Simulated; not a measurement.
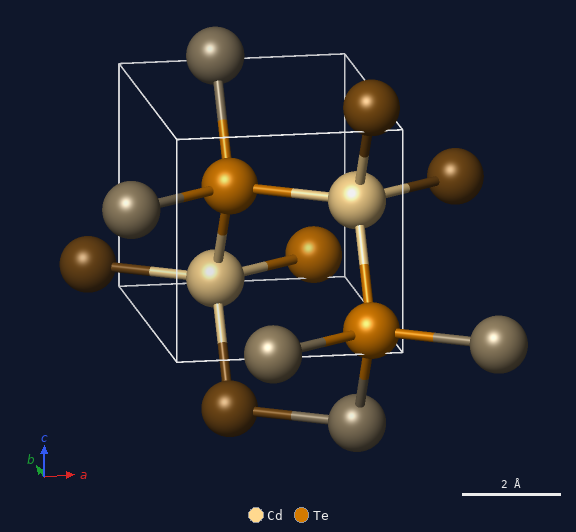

This ball-and-stick model is shown slightly off an axis. One simulation cell is framed, with atoms on its boundary repeated. Neighbours across the faces are drawn wherever a bond reaches them, in fainter colours.

```xyz
4
Lattice="4.6551 -0.0540 0.5019 -0.0916 6.4322 1.5416 -0.5004 -1.0913 4.5234" Properties=species:S:1:pos:R:3 pbc="T T T"
Cd    3.7517    1.2388    3.5572
Cd    1.6289    5.0275    1.8160
Te    4.0252    0.1761    0.9100
Te    1.4012    2.8733    3.6922
```

The calculation used DFT PBEsol, scalar-relativistic, plane waves, PAW, with a cutoff energy of 420 eV, k-grid 8×6×8, Gaussian smearing of 0.02 eV, no spin polarisation.

What are the atomic charges by Bader's partition?

Answer. Cd +0.50 e; Te -0.50 e.

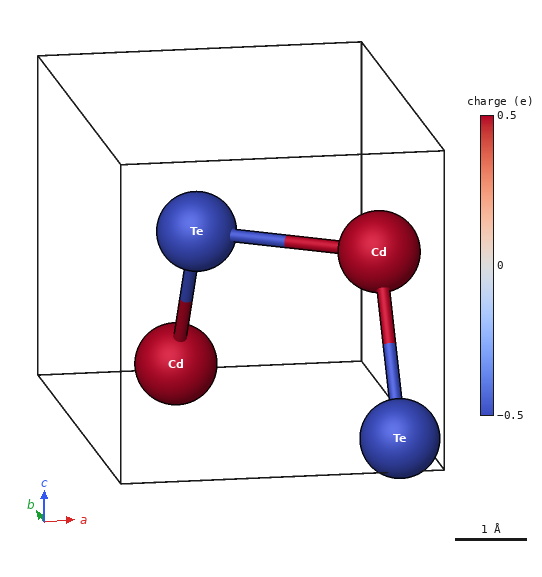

The atoms coloured by those charges.

Origin of the cell: a structure type filled with these elements by a generator (whether the compound takes this form wasn't checked). Earlier steps of the study may have refined or changed the cell and positions. A calculation with the program used it as input.

Run time: the PBEsol single point behind this (4 atoms in its input) took 5.2 min of wall time on one thread of Arm Neoverse V2, with a peak memory of 1.5 GiB. Command: `dft run input.yaml --threads 1 --pin off --max-ram 2560MiB --backend cpu --events-out ev --progress --plain --runs-dir out`. The host was shared, and the program was a development build.
